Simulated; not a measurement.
**HfZr$_{3}$Te$_{8}$: a changed input and its effect**

System: HfZr$_{3}$Te$_{8}$ (C2/m, 12 atoms in the cell).
Method of run 1: DFT PBE, scalar-relativistic, plane waves, PAW, no spin polarisation.

The structure was made by a generator, so it may or may not be a known phase. Text and figures count atoms from 1; the logs count them from 0 in places.

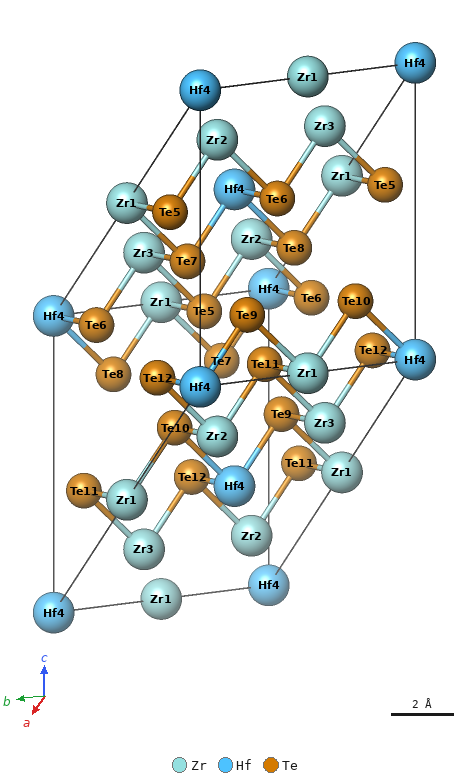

The structure as given in the input (ball-and-stick view of the cell 2 times as large as that of the calculation, set on its symmetry axes, seen at an oblique angle; atoms are numbered from 1 in the order of the input). An atom can appear more than once, as a periodic image. Near neighbours in the periodic cell (some may lie outside the picture): Zr has 6 Te at 2.92 Å; Hf has 6 Te at 2.90 Å; Te has 3 Zr at 2.92 Å; Te has 1 Hf at 2.90 Å and 2 Zr at 2.92 Å.

The input, run 1:
```yaml
crystal:
  lattice:
    - [6.8776626, -3.9709572, 0.0]
    - [6.8776626, 3.9709572, 0.0]
    - [-6.8752181, 0.0, 7.0895704]
  atoms:
    - { symbol: Zr, position: [0.5, 0.5, 0.0] }
    - { symbol: Zr, position: [0.5, 0.0, 0.0] }
    - { symbol: Zr, position: [0.0, 0.5, 0.0] }
    - { symbol: Hf, position: [0.0, 0.0, 0.0] }
    - { symbol: Te, position: [0.206301, 0.206301, 0.745866] }
    - { symbol: Te, position: [0.70797, 0.70797, 0.747068] }
    - { symbol: Te, position: [0.70798, 0.204788, 0.747058] }
    - { symbol: Te, position: [0.204788, 0.70798, 0.747058] }
    - { symbol: Te, position: [0.29202, 0.795212, 0.252942] }
    - { symbol: Te, position: [0.795212, 0.29202, 0.252942] }
    - { symbol: Te, position: [0.793699, 0.793699, 0.254134] }
    - { symbol: Te, position: [0.29203, 0.29203, 0.252932] }
basis:
  ecutwfc: 420
kpoints:
  mp_grid: { grid: [4, 4, 4] }
hamiltonian:
  xc: pbe
scf:
  occupations: { method: gaussian, width: 0.1 }
  lower_state_search: "off"
output:
  forces: true
  stress: true
  eigenvalues: true
```

Launched with:
```bash
dft run input.yaml --threads 4 --pin off --max-ram 8192MiB --backend cpu --events-out ev --progress --plain --runs-dir out
```

Hardware: 4 threads of Intel Xeon (Sapphire Rapids), 64 GiB of memory available, shared host.

Output, shortened to warnings, some set-up lines, iterations and results (run 1):
```
Basis set: ecut = 420 eV, 7577 PW (Γ), exchange–correlation on 108×108×144 points (8 copies of the dense FFT grid, shifted against one another)
Symmetry: 4 space group operations
k-points: 24 of 64
Initial density: superposition of atomic densities (neutral atoms: chi_scale 0, normalization atom), corrected by the library's trained network
[...]
SCF iter   1: F=—  HF=-84123.050601 eV  |F-HF|=—  |Δ(HF+E_count)|=         —  Δρ=1.43e-3  dr2=6.27e-3  ethr=1.77e-3  ⟨swp⟩=6.0  Hψ=9698  notcnv=0  defer=2
SCF iter   2: F=—  HF=-84123.055673 eV  |F-HF|=—  |Δ(HF+E_count)|=   5.07e-3  Δρ=6.79e-4  dr2=9.39e-3  ethr=3.30e-6  ⟨swp⟩=3.0  Hψ=5919  notcnv=0  defer=5
SCF iter   3: F=—  HF=-84123.054699 eV  |F-HF|=—  |Δ(HF+E_count)|=   9.74e-4  Δρ=3.78e-4  dr2=2.94e-3  ethr=3.30e-6  ⟨swp⟩=2.8  Hψ=4954  notcnv=0  defer=5
SCF iter   4: F=—  HF=-84123.054297 eV  |F-HF|=—  |Δ(HF+E_count)|=   4.02e-4  Δρ=1.06e-4  dr2=2.42e-4  ethr=1.55e-6  ⟨swp⟩=2.0  Hψ=3024  notcnv=0  defer=5
SCF iter   5: F=—  HF=-84123.054264 eV  |F-HF|=—  |Δ(HF+E_count)|=   3.33e-5  Δρ=2.71e-5  dr2=1.46e-5  ethr=1.28e-7  ⟨swp⟩=2.0  Hψ=3029  notcnv=0  defer=5
SCF iter   6: F=—  HF=-84123.054402 eV  |F-HF|=—  |Δ(HF+E_count)|=   1.38e-4  Δρ=5.60e-6  dr2=3.55e-7  ethr=7.67e-9  ⟨swp⟩=2.0  Hψ=3031  notcnv=0  defer=5
SCF iter   7: F=-84123.054402 eV  HF=-84123.054402 eV  |F-HF|=2.75e-9  |Δ(HF+E_count)|=   1.52e-8  Δρ=1.40e-6  dr2=9.32e-9  ethr=5.26e-11  ⟨swp⟩=10.6  Hψ=12220  notcnv=0
SCF 1 converged in 7 iterations: F = -84123.054402 eV  dr2 = 9.32e-9
SCF converged after 7 iterations
Free energy (F): -84123.054402 eV
Harris-Foulkes:  -84123.054402 eV  (|F-HF|=2.75e-9)
Internal energy: -84123.038924 eV  (E = F + TS)
E sigma→0 (E₀):  -84123.046663 eV
Entropy (-TS):   -0.015478 eV (-1.290 meV/atom)
Fermi energy:    9.174530 eV
--- Per-component energies (eV) ---
  E_band       = -2727.009083
  E_kinetic    = 2857.630633
  E_local      = -21805.409051  (includes V_loc(G=0)·N_el)
  E_nonlocal   = -3487.000453
  E_hartree    = 11617.504324
  E_xc         = -1777.453682
  E_vxc        = -1669.554374  (∫ρ·V_xc dr)
  E_paw        = -53088.613624  (= ΣΔE_a)
  E_vpaw       = -1857.688387  (= ΣTr[D̂ρ^β])
  E_aug_tail   = -0.001430  (compensation charges beyond the density's cutoff)
  E_ewald      = -18439.695641
  E_smearing   = -0.015478  (= −TS)
  E_closure    = -0.000000  (closes the sum)
  Σ components = -84123.054402   (vs F -84123.054402, Δ=0.00e0)
--- Forces (eV/Å), atoms counted from 1 ---
  atom   1  Zr     0.00000000     0.00000000    -0.00000000
  atom   2  Zr    -0.00000000     0.00000000     0.00000000
  atom   3  Zr     0.00000000     0.00000000     0.00000000
  atom   4  Hf     0.00000000     0.00000000     0.00000000
  atom   5  Te    -0.00063717     0.00000000     0.02072840
  atom   6  Te    -0.00070826     0.00000000     0.02013348
  atom   7  Te    -0.00027058     0.00006923     0.01928556
  atom   8  Te    -0.00027058    -0.00006923     0.01928556
  atom   9  Te     0.00027058    -0.00006923    -0.01928556
  atom  10  Te     0.00027058     0.00006923    -0.01928556
  atom  11  Te     0.00063717    -0.00000000    -0.02072840
  atom  12  Te     0.00070826    -0.00000000    -0.02013348
  max |Σ_I F_I| component: 3.47e-18 eV/Å
--- Stress (GPa, compression-positive) ---
        0.083724       0.000000       0.000355
        0.000000       0.092990      -0.000000
        0.000355      -0.000000      -0.112308
  P = ⅓ Tr σ = 0.0215 GPa (0.215 kbar)
```

The input of run 2 differs as follows (lines with − go, lines with + come):
```diff
-    - { symbol: Zr, position: [0.5, 0.5, 0.0] }
-    - { symbol: Zr, position: [0.5, 0.0, 0.0] }
-    - { symbol: Zr, position: [0.0, 0.5, 0.0] }
+    - { symbol: Zr, position: [0.5, 0.5, 0.0], spin: 1.0 }
+    - { symbol: Zr, position: [0.5, 0.0, 0.0], spin: 1.0 }
+    - { symbol: Zr, position: [0.0, 0.5, 0.0], spin: 1.0 }
+  populations: true
+magnetization:
+  spin_polarized: true
```

Predict how the results change.

The energy is the same within 0.01 meV per atom. With spin allowed, the absolute moment of the cell comes to 0.00 μB. The SCF takes 18 iterations against 7. On the same kind of shared host run 2 took about 4.1 times as long. The two runs start from different initial densities, which also moves the count.

Output, shortened to warnings, some set-up lines, iterations and results (run 2):
```
WARN: the starting moments were not kept: the SCF closed with an absolute magnetisation of 1.7e-5 μB, where they sum to 3 μB in size (3 sites). That is at most 0.1 of that sum. Measured as dr2_m measures the in/out step, that magnetisation stands 5.8e-12 eV from none, at or under the dr2_threshold of 1.0e-7 eV: it is no larger than a step whose dr2_m would equal this threshold. The system may …
Basis set: ecut = 420 eV, 7577 PW (Γ), exchange–correlation on 108×108×144 points (8 copies of the dense FFT grid, shifted against one another)
Symmetry: 4 space group operations
k-points: 24 of 64
Initial density: superposition of atomic densities (chi_scale 0.1, normalization cell, long waves kept (reshape's long-wave potential 0.06 eV rms))
[...]
SCF iter   1: F=—  HF=-84127.763126 eV  |F-HF|=—  |Δ(HF+E_count)|=         —  Δρ=2.96e-2 (↑2.10e-2 ↓2.96e-2)  dr2=3.66e1  dr2_m=6.63e-1  M=0.586 μB ∫|m|=1.315 μB  β_m=0.30  …
SCF iter   2: F=—  HF=-84125.058658 eV  |F-HF|=—  |Δ(HF+E_count)|=    2.70e0  Δρ=1.88e-2 (↑1.53e-2 ↓1.88e-2)  dr2=1.41e1  dr2_m=3.98e-1  M=0.386 μB ∫|m|=0.977 μB  β_m=0.30  …
SCF iter   3: F=—  HF=-84123.493764 eV  |F-HF|=—  |Δ(HF+E_count)|=    1.56e0  Δρ=1.16e-2 (↑1.16e-2 ↓9.22e-3)  dr2=2.49e0  dr2_m=2.38e-1  M=0.213 μB ∫|m|=0.736 μB  β_m=0.30  …
SCF iter   4: F=—  HF=-84123.091137 eV  |F-HF|=—  |Δ(HF+E_count)|=   4.03e-1  Δρ=8.16e-3 (↑8.16e-3 ↓5.95e-3)  dr2=5.01e-1  dr2_m=1.29e-1  M=0.180 μB ∫|m|=0.611 μB  β_m=0.30  …
SCF iter   5: F=—  HF=-84123.012609 eV  |F-HF|=—  |Δ(HF+E_count)|=   7.85e-2  Δρ=5.30e-3 (↑4.32e-3 ↓5.30e-3)  dr2=1.56e-1  dr2_m=6.77e-2  M=0.166 μB ∫|m|=0.538 μB  β_m=0.30  …
[... 9 lines ...]
SCF iter  15: F=—  HF=-84123.054401 eV  |F-HF|=—  |Δ(HF+E_count)|=   5.13e-7  Δρ=5.83e-6 (↑5.83e-6 ↓4.59e-6)  dr2=1.81e-7  dr2_m=8.60e-8  M=-0.001 μB ∫|m|=0.003 μB  β_m=0.96  …
SCF iter  16: F=-84123.054402 eV  HF=-84123.054402 eV  |F-HF|=5.53e-10  |Δ(HF+E_count)|=   3.05e-7  Δρ=1.69e-6 (↑1.50e-6 ↓1.69e-6)  dr2=2.08e-8  dr2_m=5.76e-9  M=-0.000 μB …
SCF iter  17: F=-84123.054402 eV  HF=-84123.054402 eV  |F-HF|=2.90e-9  |Δ(HF+E_count)|=   2.29e-8  Δρ=6.45e-7 (↑6.45e-7 ↓4.71e-7)  dr2=3.56e-9  dr2_m=6.87e-10  M=-0.000 μB …
SCF iter  18: F=-84123.054402 eV  HF=-84123.054402 eV  |F-HF|=4.07e-10  |Δ(HF+E_count)|=   5.43e-9  Δρ=1.62e-7 (↑1.62e-7 ↓1.55e-7)  dr2=6.31e-10  dr2_m=1.61e-11  M=-0.000 μB …
SCF 1 converged in 18 iterations: F = -84123.054402 eV  dr2 = 6.31e-10
SCF converged after 18 iterations
Magnetization: -0.0000 μB (95.0000 up, 95.0000 down)
Absolute magnetization: 0.0000 μB (∫|ρ↑−ρ↓|, with the PAW one-centre terms)
Spin contamination: 0.0000 ħ² per cell (⟨S²⟩ above its minimum at these occupations)
Per-site moments (μB) at R_I (Å): [(1.8743296510682778e-8, 1.2028172408157), (-9.604831125918272e-8, 1.2027662211098935), (-9.60483113097344e-8, 1.2027662211098935), (-3.335239933212284e-6, 1.1958799932577815), (-2.190176249450037e-7, 1.2027662211098935), (5.701083735760321e-7, 1.1958799932577815), …
Free energy (F): -84123.054402 eV
Harris-Foulkes:  -84123.054402 eV  (|F-HF|=4.07e-10)
Internal energy: -84123.038923 eV  (E = F + TS)
E sigma→0 (E₀):  -84123.046663 eV
Entropy (-TS):   -0.015478 eV (-1.290 meV/atom)
Fermi energy:    9.174522 eV
--- Per-component energies (eV) ---
  E_band       = -2727.012157
  E_kinetic    = 2857.631291
  E_local      = -21805.413325  (includes V_loc(G=0)·N_el)
  E_nonlocal   = -3487.001896
  E_hartree    = 11617.507996
  E_xc         = -1777.453757
  E_vxc        = -1669.554465  (∫ρ·V_xc dr)
  E_paw        = -53088.612159  (= ΣΔE_a)
  E_vpaw       = -1857.687908  (= ΣTr[D̂ρ^β])
  E_aug_tail   = -0.001430  (compensation charges beyond the density's cutoff)
  E_ewald      = -18439.695641
  E_smearing   = -0.015478  (= −TS)
  E_closure    = -0.000000  (closes the sum)
  Σ components = -84123.054402   (vs F -84123.054402, Δ=0.00e0)
--- Forces (eV/Å), atoms counted from 1 ---
  atom   1  Zr     0.00000000     0.00000000    -0.00000000
  atom   2  Zr    -0.00000000     0.00000000    -0.00000000
  atom   3  Zr     0.00000000    -0.00000000    -0.00000000
  atom   4  Hf    -0.00000000     0.00000000     0.00000000
  atom   5  Te    -0.00062840     0.00000000     0.02073127
  atom   6  Te    -0.00069439     0.00000000     0.02014632
  atom   7  Te    -0.00028133     0.00006463     0.01929725
  atom   8  Te    -0.00028133    -0.00006463     0.01929725
  atom   9  Te     0.00028133    -0.00006463    -0.01929725
  atom  10  Te     0.00028133     0.00006463    -0.01929725
  atom  11  Te     0.00062840    -0.00000000    -0.02073127
  atom  12  Te     0.00069439    -0.00000000    -0.02014632
  max |Σ_I F_I| component: 3.47e-18 eV/Å
--- Stress (GPa, compression-positive) ---
        0.083676       0.000000       0.000355
        0.000000       0.092941      -0.000000
        0.000355      -0.000000      -0.112290
  P = ⅓ Tr σ = 0.0214 GPa (0.214 kbar)
[...]
```

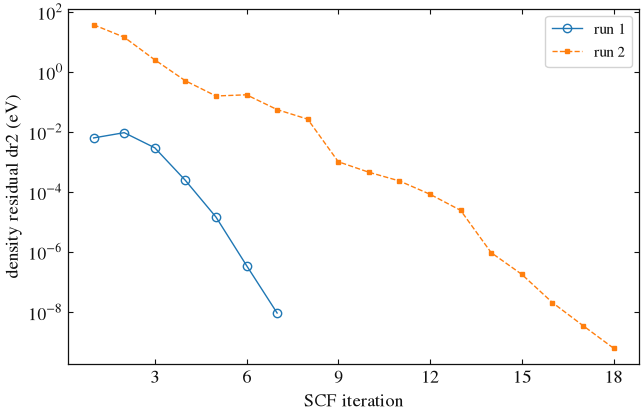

Convergence of the two runs: density residual dr2 against the SCF iteration. Run 1 takes 7 iterations in all, and run 2 takes 18.

The two runs side by side:

```csv
quantity,run 1,run 2
outcome,converged,converged
free energy per atom (eV),−7010.2545,−7010.2545
"energy per atom, smearing taken to zero (eV)",−7010.2539,−7010.2539
gap on the mesh (eV),0.00,0.00
pressure (GPa),0.02,0.02
largest force (eV/Å),0.021,0.021
SCF iterations,7,18
irreducible k-points,24,24
plane waves at Γ,7577,7577
net moment of the cell (μB),–,0.00
absolute moment of the cell (μB),–,0.00
wall time (shared host),15 s,62 s
```

For both runs: Spin–orbit coupling is left out, which matters for Hf. For run 2: Warnings: starting moments were lost or changed.
